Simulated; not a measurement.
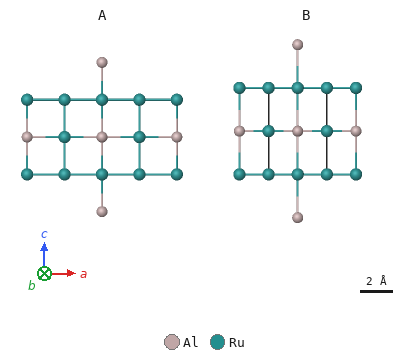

Two geometries of crystalline Al$_{2}$Ru$_{3}$ (a generated structure, set up in Pmmm) (coarse preliminary run), drawn at one scale. One is the start of a relaxation, the other its converged end. A ball-and-stick model of the cell of the calculation, seen along the b axis.

Computed with DFT PBE, scalar-relativistic, plane waves, PAW. Settings: plane-wave cutoff 420 eV; k-point mesh 6 × 4 × 4; occupations gaussian; smearing width 0.1 eV; no spin polarisation; cell and atoms relaxed; force threshold 0.04 eV/Å; at most 70 steps.

Question: Which geometry has the lower energy?

Answer: Structure A is the relaxed one. No atom moves by more than 0.005 Å relative to the cell. The volume changes by +17.6 %, with a 3.736 → 4.796 Å (+28.4 %), b 4.596 → 4.876 Å (+6.1 %), c 5.541 → 4.782 Å (−13.7 %). Near-neighbour distances that change, for instance: Ru–Ru 1.868 → 2.398 Å, Al–Ru 1.868 → 2.398 Å, Ru–Ru 2.770 → 2.391 Å, Al–Ru 2.770 → 2.391 Å. The space group, which depends on the tolerance, stays Pmmm (No. 47). The energy falls by 1965 meV per atom in 8 accepted moves (11 points after the start). All forces vanish by symmetry, so only the cell relaxes. Pressure: 59.56 GPa at the start and 0.00 GPa at the end. The line search rejected the trial step at point 6 of the run, counted from 0. At 2 points the geometry stayed and the basis and grid were re-selected for the new cell (energy shift of 46.9 meV per atom at most each time). The run took 93 s on 1 thread of Arm Neoverse V1 (shared host), peak memory 0.41 GiB.
